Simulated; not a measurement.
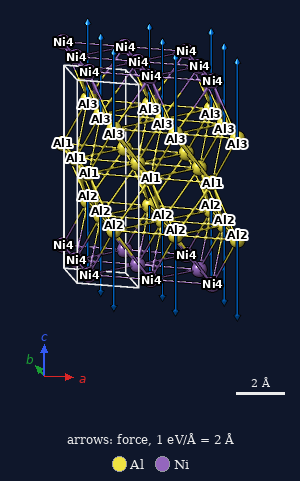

Starting geometry of solid Al$_{3}$Ni (a generated structure, set up in P-6m2) (coarse preliminary run) with the computed forces as blue arrows. A ball-and-stick model of the cell of the calculation, repeated 3 × 3 × 1 with one cell outlined, seen slightly off an axis.

Theory: DFT PBE, scalar-relativistic, plane waves, PAW. (plane-wave cutoff 420 eV; k-point mesh 6 × 6 × 2; occupations gaussian; smearing width 0.1 eV; collinear spin; cell and atoms relaxed; force threshold 0.04 eV/Å; at most 70 steps)

What follows when this structure is relaxed?

Answer. It isn't relaxed: the largest force vector, on Al atoms, is 1.77 eV/Å. The atoms end up moving mostly along the starting forces (cosine between the two patterns 1.00). The largest moves relative to the cell, 0.27 Å, are those of Al2 and Al3. Al2 goes along −c. Ni stays in place. The volume changes by +2.9 %, with a = b 2.735 → 2.807 Å (+2.6 %), c 8.785 → 8.575 Å (−2.4 %). Some distances before and after: Al2–Ni4 2.705 → 2.479 Å, Al1–Al2 2.705 → 2.906 Å, Al1–Al1 2.735 → 2.807 Å, Ni4–Ni4 2.735 → 2.807 Å. The space group stays P-6m2 (No. 187). The energy falls by 144 meV per atom in 4 accepted moves (5 points after the start). The largest force component goes from 1.8 to 0.016 eV/Å. Pressure: 1.79 GPa at the start and −0.05 GPa at the end. The SCF was repeated once at an unchanged geometry on a basis and grid sized afresh for the cell, which shifted the energy by 0.3 meV per atom at most. The program noted that the starting moments weren't kept. The run took 30 s on 1 thread of Arm Neoverse V2, with other jobs on the host, peak memory 0.32 GiB.

Limits of the set-up: the k-point mesh is coarse for a cell with partly filled bands.
